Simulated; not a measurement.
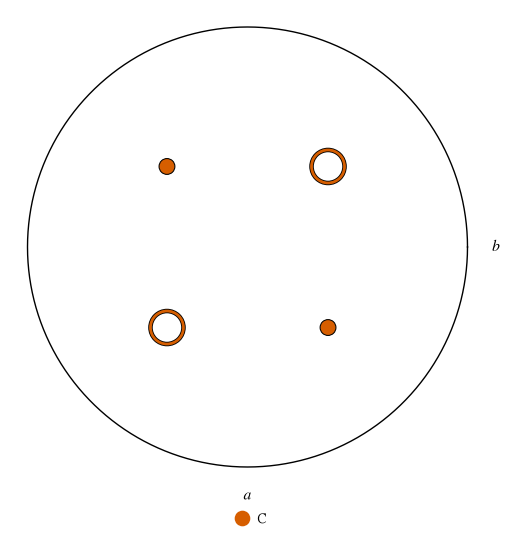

For C, the input geometry of an electronic-structure calculation (not necessarily at equilibrium); the starting structure was generated, so it need not be a known form of this composition: directions from one carbon atom at (0, 1/2, 1/2) to its bonded neighbours, in stereographic projection down c (filled: above the plane of the page or in it, open: below). All values are computed from the atomic coordinates in the standard setting (tolerance 0.002 Å).

Neighbours are counted up to 1.76 Å for C.

```cif
data_structure
_symmetry_space_group_name_H-M 'P 1'
_symmetry_Int_Tables_number 1
_cell_length_a 3.5317
_cell_length_b 3.5317
_cell_length_c 3.5317
_cell_angle_alpha 90.000
_cell_angle_beta 90.000
_cell_angle_gamma 90.000
_cell_volume 44.05
loop_
_atom_site_label
_atom_site_type_symbol
_atom_site_fract_x
_atom_site_fract_y
_atom_site_fract_z
_atom_site_occupancy
C1 C 0.00000 0.50000 0.50000 1
C2 C 0.25000 0.75000 0.75000 1
C3 C 0.00000 0.00000 0.00000 1
C4 C 0.25000 0.25000 0.25000 1
C5 C 0.50000 0.50000 0.00000 1
C6 C 0.75000 0.75000 0.25000 1
C7 C 0.50000 0.00000 0.50000 1
C8 C 0.75000 0.25000 0.75000 1
```

**How many neighbours are there, and at what angles?**

4: 4 C at 1.53 Å. Angles between bonds: 109° (6×).

**What is the site's symmetry in the crystal?**

Point group -43m (Td), order 24: three −4 axes, four threefold axes, six mirror planes. In Fd-3m (No. 227, origin choice 1) this is Wyckoff position 8a.

The run behind this (2 atoms in its input) took 10 s of wall time on 2 threads of Arm Neoverse V2. The host was shared, so the time is rough. The program was a development build.
